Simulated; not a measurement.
System: ZrP2, space group P1, 6 atoms in the cell.

```cif
data_structure
_symmetry_space_group_name_H-M 'P 1'
_symmetry_Int_Tables_number 1
_cell_length_a 4.9717
_cell_length_b 5.0755
_cell_length_c 5.1066
_cell_angle_alpha 90.443
_cell_angle_beta 119.100
_cell_angle_gamma 102.844
_cell_volume 108.76
loop_
_atom_site_label
_atom_site_type_symbol
_atom_site_fract_x
_atom_site_fract_y
_atom_site_fract_z
_atom_site_occupancy
Zr1 Zr 0.89411 0.54622 0.43902 1
Zr2 Zr 0.08093 0.06633 0.02933 1
P1 P 0.08887 0.08479 0.53396 1
P2 P 0.55851 0.67699 0.75169 1
P3 P 0.59762 0.26755 0.84075 1
P4 P 0.27997 0.60812 0.15524 1
```

Computed with an electronic-structure code: DFT PBE, scalar-relativistic, plane waves, PAW, no spin polarisation, 10×8×8 k mesh, 420 eV cutoff.

Predict the main features of the band structure and density of states. The path is Γ–X|Y–Γ–Z|R–Γ–T|U–Γ–V.

A metal: 2 bands cross the Fermi level along this path. The last band that the electron count would fill rises to 0.21 eV above the Fermi level at U, leaving holes there, and the next band dips to 0.34 eV below it at X, holding electrons: an overlap of 0.54 eV. At Γ the nearest levels lie 1.15 eV below and 0.56 eV above the Fermi level. The density of states at the Fermi level is about 2 per eV and cell (mean within 0.25 eV), or 0.33 per atom.

The structure is an invented one, so it need not be a known or stable phase.

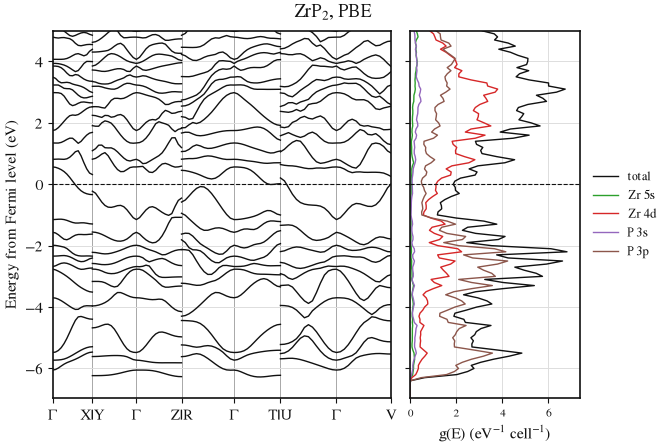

Band structure and density of states. Energies are counted from the Fermi level. The partial curves are projected on Löwdin-orthogonalised atomic shells.

Timing: the PBE single point behind this (6 atoms in its input) took 6.3 min of wall time on one thread of Arm Neoverse V2, with a peak memory of 1.6 GiB. The command was `dft run input.yaml --threads 1 --pin off --max-ram 2560MiB --backend cpu --events-out ev --progress --plain --runs-dir out`. The host was shared, so the time is rough. The program was a development build.
